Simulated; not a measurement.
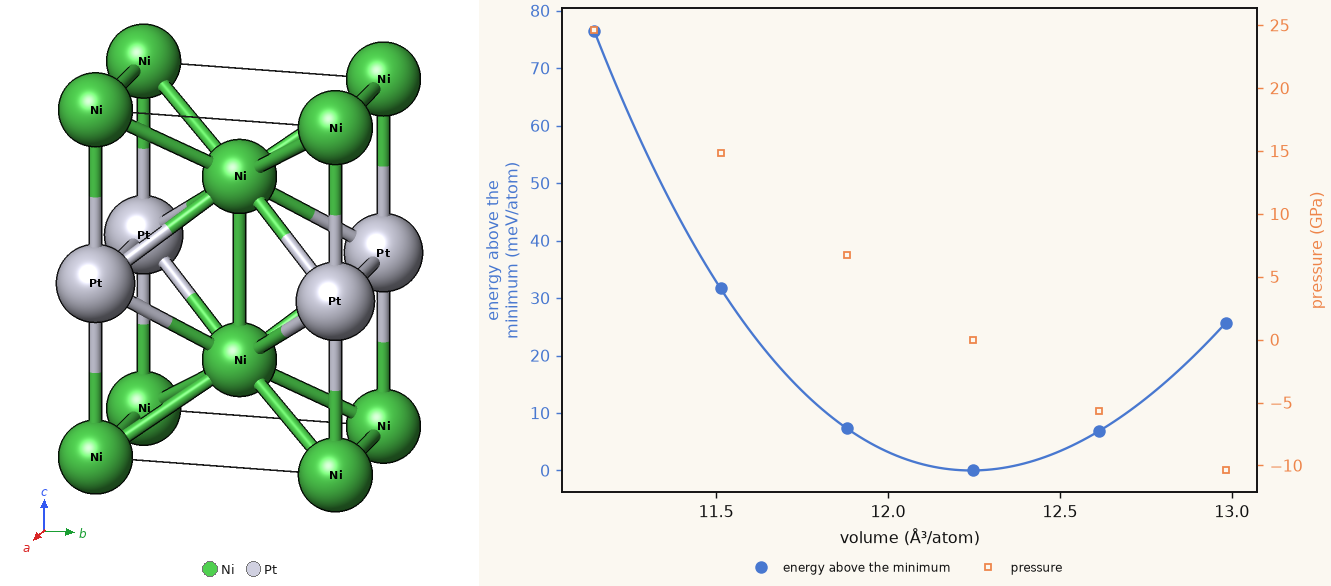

Plotted: energy above the minimum and pressure against volume for Ni₃Pt, space group Pmmm (No. 47) (cell built by us, not taken from a database). The conventional cell is drawn beside the plot.

Cell as given: a = 2.641 Å, b = 3.574 Å, c = 5.191 Å, α = 90.00°, β = 90.00°, γ = 90.00°; 4 atoms.

How it was computed, with an electronic-structure code: third-order Birch-Murnaghan fit to density functional energies at scaled volumes of the given relaxed cell, shape and atoms relaxed at each volume (as far as symmetry leaves them free); energies count from the fitted minimum; plane waves with PAW datasets, Γ-centred k mesh. Level: PBE, collinear spin. The state reached is ferromagnetic.

- wave cutoff: 420 eV
- k mesh: 18×14×10
- occupations: Gaussian
- smearing width: 0.1 eV

> How stiff is the solid, and where is its volume at rest?

A third-order Birch–Murnaghan fit gives V0 = 12.24 Å³/atom, B0 = 207 GPa and B′ = 5.0.

> Read off the course of the pressure.

It falls from 24.58 GPa at volume 11.145 Å³/atom to −10.40 GPa at 12.982 Å³/atom, and changes sign near 12.25 Å³/atom.

Wall-clock times with 4 atoms in the input, where recorded: PBE fixed-volume relaxation (5 runs), 4.2 to 6.3 min each; PBE cell relaxation, 11 min. They ran on 4 threads of Intel Xeon at 2.5 GHz (Skylake/Cascade Lake). Each time covers all that its run computed. The hosts were shared with other jobs. The program was a development build.
